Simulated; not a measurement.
## Band-structure calculation of TaCo3 (part 1 of 2)

System: TaCo3 (Pm-3m, 4 atoms in the cell).
Method: DFT, PBE, all-electron LAPW, non-relativistic, spin-polarised.

It belongs to a series of runs on one base structure; here: no relativity.

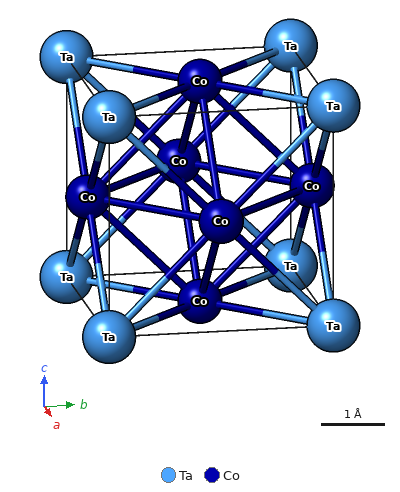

**Figure 1.** The structure as given in the input (ball-and-stick view of the cell of the calculation, seen slightly off an axis). An atom can appear more than once, as a periodic image.

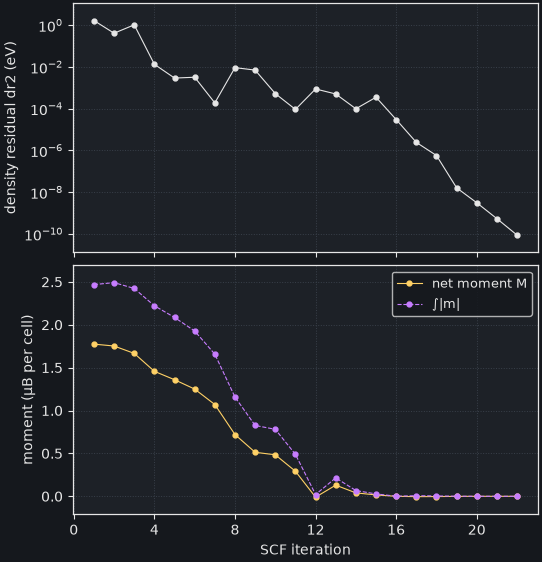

**Figure 2.** Convergence of the self-consistent field: density residual dr2 and magnetic moment against the SCF iteration. The residual falls unevenly and jumps up by a factor of two or more 4 times on the way down. The net moment goes from 1.8 to 0.0 μB per cell, and ∫|m| falls to zero.

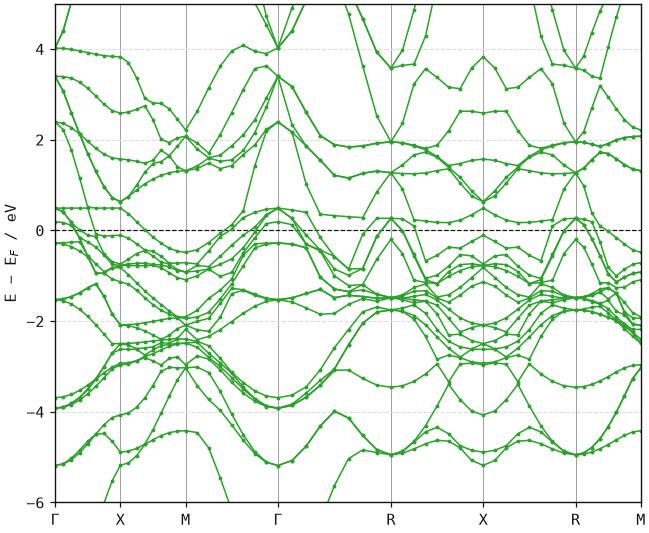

**Figure 3.** Band structure along Γ–X–M–Γ–R–X–R–M, with energies from the Fermi level. Bands cross the Fermi level: a metal at this level of theory.

The input that produced these results follows, with the program's output.

**The input**
```yaml
crystal:
  lattice:
    - [3.6356829659, 0.0, 0.0]
    - [0.0, 3.6356829659, 0.0]
    - [0.0, 0.0, 3.6356829659]
  atoms:
    - { symbol: Ta, position: [0.0, 0.0, 0.0] }
    - { symbol: Co, position: [0.0, 0.5, 0.5], spin: 2.0 }
    - { symbol: Co, position: [0.5, 0.0, 0.5], spin: 2.0 }
    - { symbol: Co, position: [0.5, 0.5, 0.0], spin: 2.0 }
magnetization:
  spin_polarized: true
kpoints:
  mp_grid: { grid: [10, 10, 10] }
  band_path:
    path:
      - [0.0, 0.0, 0.0]
      - [0.0, 0.5, 0.0]
      - [0.5, 0.5, 0.0]
      - [0.0, 0.0, 0.0]
      - [0.5, 0.5, 0.5]
      - [0.0, 0.5, 0.0]
      - [0.5, 0.5, 0.5]
      - [0.5, 0.5, 0.0]
    npoints: 8
scf:
  occupations: { method: fermi_dirac, width: 0.05 }
hamiltonian:
  xc: pbe
  pseudopotentials:
    kind: all_electron
    lapw: { basis_error: 0.0005 }
    relativity: none
output:
  forces: true
  stress: true
  eigenvalues: true
  populations: true
```

Launch command:
```bash
dft run input.yaml --threads 2 --pin off --max-ram 6144MiB --backend cpu --events-out ev --progress --plain --runs-dir out
```

**Log**
```
Ta: projections on atomic orbitals take those of the free atom 1s2 2s2 2p6 3s2 3p6 3d10 4s2 4p6 4d10 4f14 5s2 5p6 5d3 6s2, of charge +0.00 (hamiltonian.pseudopotentials.projection_atoms)
Co: projections on atomic orbitals take those of the free atom 1s2 2s2 2p6 3s2 3p6 3d7 4s2, of charge +0.00 (hamiltonian.pseudopotentials.projection_atoms)
LAPW: plane waves up to 9.382 Å⁻¹, error target 5.0e-4 eV per atom; Co in spheres of 1.239 Å, 17 of its electrons in bands, Dirac shells []; Ta in spheres of 1.332 Å, 45 of its electrons in bands, Dirac shells [] (how accurate: hamiltonian.pseudopotentials.lapw.basis_error, Limitations)
Engine: dft, aarch64-unknown-linux-gnu
Pseudopotentials: kind: all_electron
Pseudopotential: Ta, LAPW, valence charge 45, lapw/all_electron/none/Ta, Schrödinger's equation, point nucleus
Pseudopotential: Co, LAPW, valence charge 17, lapw/all_electron/none/Co, Schrödinger's equation, point nucleus
Functional definition: PBE
  parameter kappa = 0.804
  parameter beta = 0.06672455060314922
  exchange = pbe_x(kappa = kappa, mu = beta*pi^2/3)
  correlation = pbe_c(beta = beta)
Crystal: 4 atoms, lattice volume = 48.057 Å³
Basis set: ecut = 335.39717451324304 eV, 691 PW (Γ), exchange–correlation at level 2
Bands: 62, of which v1, the nominal top of the filled ones, is band 48 counted from 1 (47 counted from 0)
Symmetry: 48 space group operations
Space group: Pm-3m (ITA 221), of the structure as read, at distance tolerance 3.6e-5 Å
Magnetic group: BNS 221.92 (UNI 1594), of the structure as read, at distance tolerance 3.6e-5 Å
k-points: 56 of 1000
Non-local potential: Ta, projectors of the file, none
Non-local potential: Co, projectors of the file, none
Initial density: superposition of atomic densities (chi_scale 0.1, normalization cell)
Starting moments: Σ|m| = 6 μB on 3 of 4 sites
Initial wavefunctions: plane waves of lowest kinetic energy (no species holds an atomic orbital)
Functional: x = pbe(κ = 0.804, μ = 0.2195149727645171), c = pbe(β = 0.06672455060314922)
iter 1 solved again at ethr=1.74e-3 eV; its pass at ethr=1.00e-1 eV (dr2=1.67e0 eV) is discarded
```

The run behind this (4 atoms in its input) took 3.3 min on 2 threads of Arm Neoverse V1, with a peak memory of 1.2 GiB. The host was shared, so the time is rough. The program was a development build.
